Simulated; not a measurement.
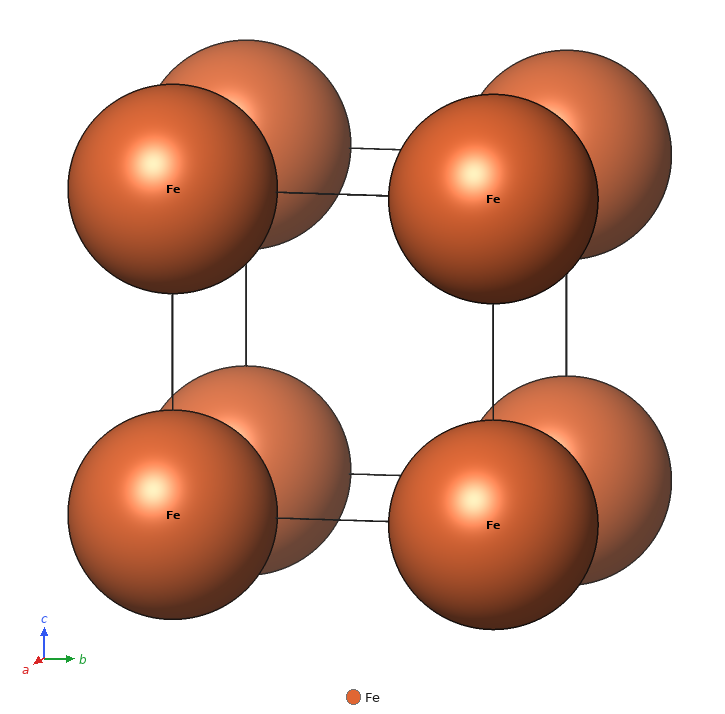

Spheres-only representation of a periodic structure, projected slightly off an axis. Lines trace the edges of the conventional unit cell.

Unit-cell dimensions: a = 2.328 Å, b = 2.328 Å, c = 2.328 Å, α = 90.00°, β = 90.00°, γ = 90.00°.

### How many atoms belong to the cell?

1 (iron), counting shared atoms by their share.

### Which space group does it belong to?

Pm-3m (No. 221), with Fe on 1a.

### Name the structure type.

Simple cubic (α-Po type).

It goes back to a textbook structure type filled with this element (whether it is the usual form wasn't checked). The picture shows the end point of a geometry optimisation with the program, DFT PBEsol, scalar-relativistic, plane waves, PAW.

Time and hardware: the PBEsol cell relaxation behind this took 76 s of wall time on one thread (processor not recorded). The program was a development build.
